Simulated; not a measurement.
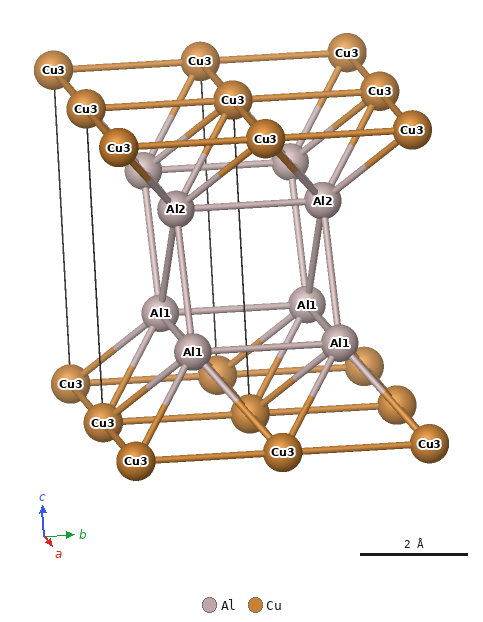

Figure 1. The input geometry of the first run (ball-and-stick view of the cell of the calculation, repeated 2 × 2 × 1, seen slightly off an axis; atoms are numbered from 1 in the order of the input). An atom can appear more than once, as a periodic image. Near neighbours in the periodic cell (some may lie outside the picture): Al has 6 Al at 2.75 to 2.84 Å and 4 Cu at 2.59 to 2.61 Å; Cu has 8 Al at 2.59 to 2.61 Å and 4 Cu at 2.80 to 2.84 Å.

# Two runs on Al₂Cu

System: Al₂Cu (P2/m, 3 atoms in the cell).
Method of the first run: DFT PBEsol, scalar-relativistic, plane waves, PAW, no spin polarisation.

The structure was made by a generator, so it may or may not be a known phase. Text and figures count atoms from 1; the logs count them from 0 in places.

## Input file, the first run
```yaml
crystal:
  lattice:
    - [2.8026530383, 0.0, -0.0462267865]
    - [0.0, 2.8358683119, 0.0]
    - [-1.3797363225, 0.0, 5.7626116544]
  atoms:
    - { symbol: Al, position: [0.6488301852, 0.5, 0.2911935971] }
    - { symbol: Al, position: [0.3511698148, 0.5, 0.7088064029] }
    - { symbol: Cu, position: [0.0, 0.0, 0.0] }
basis:
  ecutwfc: 420
kpoints:
  mp_grid: { grid: [16, 16, 8] }
  band_path:
    path:
      - [0.0, 0.0, 0.0]
      - [0.0, -0.5, 0.0]
      - [0.0, -0.5, 0.5]
      - [0.0, 0.0, 0.5]
      - [0.0, 0.0, 0.0]
      - [0.5, 0.0, 0.0]
      - [0.5, -0.5, 0.0]
      - [0.0, -0.5, 0.0]
      - [0.5, -0.5, -0.5]
      - [0.5, 0.0, -0.5]
      - [0.0, 0.0, 0.0]
    npoints: 14
hamiltonian:
  xc: pbesol
scf:
  occupations: { method: gaussian, width: 0.1 }
  n_extra_bands: 7
output:
  forces: true
  stress: true
  eigenvalues: true
  populations: true
  dos: { projected: true, de: 0.02, nscf_kmesh: { grid: [20, 20, 10] } }
  bader: true
  write_density: true
  write_potential: true
  elf: true
  volumetric_format: npy
```

Command:
```bash
dft run input.yaml --threads 1 --pin off --max-ram 3072MiB --backend cpu --events-out ev --progress --plain --runs-dir out
```

Hardware: 1 thread of Arm Neoverse V2, 24 GiB of memory available, shared host.

## Output, shortened to warnings, some set-up lines, iterations and results (the first run)
```
Basis set: ecut = 420 eV, 897 PW (Γ), exchange–correlation on 40×40×80 points (8 copies of the dense FFT grid, shifted against one another)
Symmetry: 4 space group operations
k-points: 594 of 2048
Initial density: superposition of atomic densities (neutral atoms: chi_scale 0, normalization atom), corrected by the library's trained network
[...]
SCF iter   1: F=—  HF=-7638.182844 eV  |F-HF|=—  |Δ(HF+E_count)|=         —  Δρ=8.70e-3  dr2=1.81e-2  ethr=1.77e-3  ⟨swp⟩=5.5  Hψ=59697  notcnv=0  defer=26
SCF iter   2: F=—  HF=-7638.178889 eV  |F-HF|=—  |Δ(HF+E_count)|=   3.95e-3  Δρ=1.34e-3  dr2=1.01e-3  ethr=7.23e-5  ⟨swp⟩=2.0  Hψ=21637  notcnv=0  defer=96
SCF iter   3: F=—  HF=-7638.178655 eV  |F-HF|=—  |Δ(HF+E_count)|=   2.35e-4  Δρ=1.07e-3  dr2=4.82e-4  ethr=4.04e-6  ⟨swp⟩=1.8  Hψ=13639  notcnv=0  defer=96
SCF iter   4: F=—  HF=-7638.178538 eV  |F-HF|=—  |Δ(HF+E_count)|=   1.16e-4  Δρ=3.99e-4  dr2=8.30e-5  ethr=1.93e-6  ⟨swp⟩=1.0  Hψ=10686  notcnv=0  defer=96
SCF iter   5: F=—  HF=-7638.178539 eV  |F-HF|=—  |Δ(HF+E_count)|=   1.12e-6  Δρ=7.81e-5  dr2=4.11e-6  ethr=3.32e-7  ⟨swp⟩=1.7  Hψ=11715  notcnv=0  defer=96
SCF iter   6: F=—  HF=-7638.178538 eV  |F-HF|=—  |Δ(HF+E_count)|=   9.51e-7  Δρ=1.15e-5  dr2=7.46e-8  ethr=4.00e-10  ⟨swp⟩=9.4  Hψ=79736  notcnv=0
SCF iter   7: F=-7638.178538 eV  HF=-7638.178538 eV  |F-HF|=5.88e-9  |Δ(HF+E_count)|=   4.24e-9  Δρ=3.64e-6  dr2=1.01e-8  ethr=2.99e-10  ⟨swp⟩=6.8  Hψ=51927  notcnv=0
SCF 1 converged in 7 iterations: F = -7638.178538 eV  dr2 = 1.01e-8
NSCF: frozen V_eff on 141 k-points
NSCF: frozen V_eff on 1122 k-points
SCF converged after 7 iterations
Free energy (F): -7638.178538 eV
Harris-Foulkes:  -7638.178538 eV  (|F-HF|=5.88e-9)
Internal energy: -7638.174543 eV  (E = F + TS)
E sigma→0 (E₀):  -7638.176541 eV
Entropy (-TS):   -0.003995 eV (-1.332 meV/atom)
Fermi energy:    10.037359 eV
--- Per-component energies (eV) ---
  E_band       = -470.859618
  E_kinetic    = 345.569863
  E_local      = -6584.234168  (includes V_loc(G=0)·N_el)
  E_nonlocal   = 409.280991
  E_hartree    = 2992.603908
  E_xc         = -168.122667
  E_vxc        = -174.124100  (∫ρ·V_xc dr)
  E_paw        = -2533.511090  (= ΣΔE_a)
  E_vpaw       = -452.564845  (= ΣTr[D̂ρ^β])
  E_aug_tail   = 0.000251  (compensation charges beyond the density's cutoff)
  E_ewald      = -2100.006112
  E_core_change = 0.244480  (= ΣΔE_core)
  E_smearing   = -0.003995  (= −TS)
  E_closure    = -0.000000  (closes the sum)
  Σ components = -7638.178538   (vs F -7638.178538, Δ=0.00e0)
--- Forces (eV/Å), atoms counted from 1 ---
  atom   1  Al    -0.00414767     0.00000000    -0.14748535
  atom   2  Al     0.00414767    -0.00000000     0.14748535
  atom   3  Cu     0.00000000     0.00000000     0.00000000
  max |Σ_I F_I| component: 3.94e-30 eV/Å
--- Stress (GPa, compression-positive) ---
       -3.086586      -0.000000      -0.005190
       -0.000000      -3.133866       0.000000
       -0.005189       0.000000      -3.085498
  P = ⅓ Tr σ = -3.1020 GPa (-31.020 kbar)
--- Löwdin populations: 3 sites ---
  site symbol       q [e]
     0     Al      3.2401
     1     Al      3.2401
     2     Cu     18.3402
  spilling = 0.007189 (of n_electrons = 25.000000)
--- Bader charges: 3 sites ---
  site symbol  charge [e]  shift [e]
     0     Al      0.6141     0.0003
     1     Al      0.6141     0.0003
     2     Cu     -1.2283     0.0006
  estimated error of the sums over rays = 4.4e-4 e
```

For the second run the input was changed thus:
```diff
-  xc: pbesol
+  xc: pbe
```

Predict how the results change.

The total energies belong to different methods, so their difference says nothing on which is more stable or more accurate. The pressure goes from −3.10 to 0.02 GPa. The largest force goes from 0.148 to 0.001 eV/Å. The functional changes from PBEsol to PBE. Along LDA, PBEsol, PBE and RPBE the binding weakens and the preferred volume grows, so the same cell is under more pressure with the later ones. The number of SCF iterations is the same.

## Output, shortened to warnings, some set-up lines, iterations and results (the second run)
```
Basis set: ecut = 420 eV, 897 PW (Γ), exchange–correlation on 40×40×80 points (8 copies of the dense FFT grid, shifted against one another)
Symmetry: 4 space group operations
k-points: 594 of 2048
Initial density: superposition of atomic densities (neutral atoms: chi_scale 0, normalization atom), corrected by the library's trained network
[...]
SCF iter   1: F=—  HF=-7700.504122 eV  |F-HF|=—  |Δ(HF+E_count)|=         —  Δρ=1.88e-3  dr2=1.09e-3  ethr=1.77e-3  ⟨swp⟩=5.4  Hψ=59292  notcnv=0  defer=25
SCF iter   2: F=—  HF=-7700.504013 eV  |F-HF|=—  |Δ(HF+E_count)|=   1.09e-4  Δρ=1.13e-3  dr2=4.95e-4  ethr=4.34e-6  ⟨swp⟩=1.7  Hψ=18556  notcnv=0  defer=62
SCF iter   3: F=—  HF=-7700.503962 eV  |F-HF|=—  |Δ(HF+E_count)|=   5.10e-5  Δρ=7.16e-4  dr2=1.45e-4  ethr=1.98e-6  ⟨swp⟩=2.5  Hψ=15713  notcnv=0  defer=62
SCF iter   4: F=—  HF=-7700.503921 eV  |F-HF|=—  |Δ(HF+E_count)|=   4.09e-5  Δρ=1.35e-4  dr2=1.01e-5  ethr=5.82e-7  ⟨swp⟩=2.1  Hψ=14639  notcnv=0  defer=62
SCF iter   5: F=—  HF=-7700.503942 eV  |F-HF|=—  |Δ(HF+E_count)|=   2.06e-5  Δρ=3.87e-5  dr2=9.17e-7  ethr=4.05e-8  ⟨swp⟩=2.2  Hψ=15497  notcnv=0  defer=62
SCF iter   6: F=—  HF=-7700.503942 eV  |F-HF|=—  |Δ(HF+E_count)|=   1.01e-7  Δρ=1.47e-5  dr2=1.33e-7  ethr=3.67e-9  ⟨swp⟩=2.1  Hψ=14848  notcnv=0  defer=62
SCF iter   7: F=-7700.503942 eV  HF=-7700.503942 eV  |F-HF|=3.61e-8  |Δ(HF+E_count)|=   9.56e-9  Δρ=8.67e-6  dr2=2.73e-8  ethr=4.00e-10  ⟨swp⟩=9.8  Hψ=67400  notcnv=0
SCF 1 converged in 7 iterations: F = -7700.503942 eV  dr2 = 2.73e-8
NSCF: frozen V_eff on 141 k-points
NSCF: frozen V_eff on 1122 k-points
SCF converged after 7 iterations
Free energy (F): -7700.503942 eV
Harris-Foulkes:  -7700.503942 eV  (|F-HF|=3.61e-8)
Internal energy: -7700.499969 eV  (E = F + TS)
E sigma→0 (E₀):  -7700.501955 eV
Entropy (-TS):   -0.003973 eV (-1.324 meV/atom)
Fermi energy:    10.133769 eV
--- Per-component energies (eV) ---
  E_band       = -469.981100
  E_kinetic    = 345.285675
  E_local      = -6582.980995  (includes V_loc(G=0)·N_el)
  E_nonlocal   = 407.046779
  E_hartree    = 2994.501596
  E_xc         = -169.426275
  E_vxc        = -174.049394  (∫ρ·V_xc dr)
  E_paw        = -2594.920913  (= ΣΔE_a)
  E_vpaw       = -454.303870  (= ΣTr[D̂ρ^β])
  E_aug_tail   = 0.000276  (compensation charges beyond the density's cutoff)
  E_ewald      = -2100.006112
  E_smearing   = -0.003973  (= −TS)
  E_closure    = -0.000000  (closes the sum)
  Σ components = -7700.503942   (vs F -7700.503942, Δ=0.00e0)
--- Forces (eV/Å), atoms counted from 1 ---
  atom   1  Al    -0.00072647     0.00000000     0.00037556
  atom   2  Al     0.00072647    -0.00000000    -0.00037556
  atom   3  Cu     0.00000000     0.00000000    -0.00000000
  max |Σ_I F_I| component: 1.08e-19 eV/Å
--- Stress (GPa, compression-positive) ---
        0.015681      -0.000000      -0.000928
       -0.000000       0.007686       0.000000
       -0.000928       0.000000       0.028136
  P = ⅓ Tr σ = 0.0172 GPa (0.172 kbar)
--- Löwdin populations: 3 sites ---
  site symbol       q [e]
     0     Al      3.2433
     1     Al      3.2433
     2     Cu     18.3357
  spilling = 0.007109 (of n_electrons = 25.000000)
--- Bader charges: 3 sites ---
  site symbol  charge [e]  shift [e]
     0     Al      0.6035     0.0001
     1     Al      0.6035     0.0001
     2     Cu     -1.2071     0.0002
  estimated error of the sums over rays = 3.8e-4 e
```

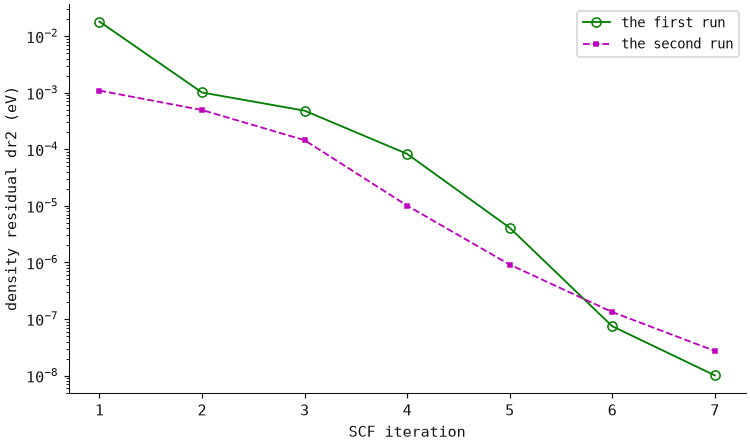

Figure 2. Convergence of the two runs: density residual dr2 against the SCF iteration. The first run takes 7 iterations in all, and the second run takes 7.

## The two runs side by side

| quantity | the first run | the second run |
| --- | --- | --- |
| outcome | converged | converged |
| free energy per atom (eV) | −2546.0595 | −2566.8346 |
| energy per atom, smearing taken to zero (eV) | −2546.0588 | −2566.8340 |
| gap on the mesh (eV) | 0.00 | 0.00 |
| pressure (GPa) | −3.10 | 0.02 |
| largest force (eV/Å) | 0.148 | 0.001 |
| SCF iterations | 7 | 7 |
| irreducible k-points | 594 | 594 |
| plane waves at Γ | 897 | 897 |
| wall time (shared host) | 84 s | 83 s |
